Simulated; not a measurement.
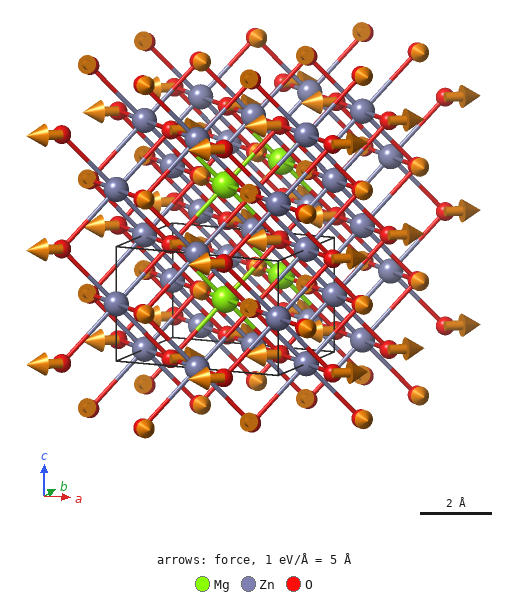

Starting geometry of solid MgZn$_{3}$O$_{4}$ (a generated structure, set up in Cmmm) (coarse preliminary run) with the computed forces as orange arrows. Style: ball-and-stick. Shown: the cell of the calculation, repeated 1 × 2 × 2 with one cell outlined, slightly off an axis.

Theory: DFT PBE, scalar-relativistic, plane waves, PAW. (plane-wave cutoff 420 eV; k-point mesh 4 × 4 × 6; occupations gaussian; smearing width 0.1 eV; no spin polarisation; cell and atoms relaxed; force threshold 0.04 eV/Å; at most 70 steps)

### Is this structure relaxed? If not, where do the atoms go?

It isn't relaxed: the largest force vector, on O atoms, is 0.21 eV/Å. The atoms end up moving mostly along the starting forces (cosine between the two patterns 1.00). The largest moves relative to the cell, 0.030 Å, are those of O atoms. Zn and Mg stay in place. Cell: a = b 5.632 → 5.278 Å (−6.3 %), c 3.251 → 3.054 Å (−6.1 %). Volume −17.5 %. Among the contacts that change: Mg–O 2.299 → 2.138 Å, O–Zn 2.299 → 2.155 Å, O–Zn 2.299 → 2.178 Å. The space group stays Cmmm (No. 65). After 4 accepted moves (6 points after the start) the energy has fallen by 1.291 eV per cell of the calculation. Largest force component: 0.21 eV/Å at the start, 0.0031 eV/Å at the end. Pressure: −20.23 GPa at the start and −0.02 GPa at the end. The SCF was repeated twice at an unchanged geometry on a basis and grid sized afresh for the cell, which shifted the energy by 30.9 meV per cell of the calculation at most. The run took 26 s on 1 thread of Intel(R) Xeon(R) 6975P-C (Granite Rapids) (shared host), peak memory 0.48 GiB.
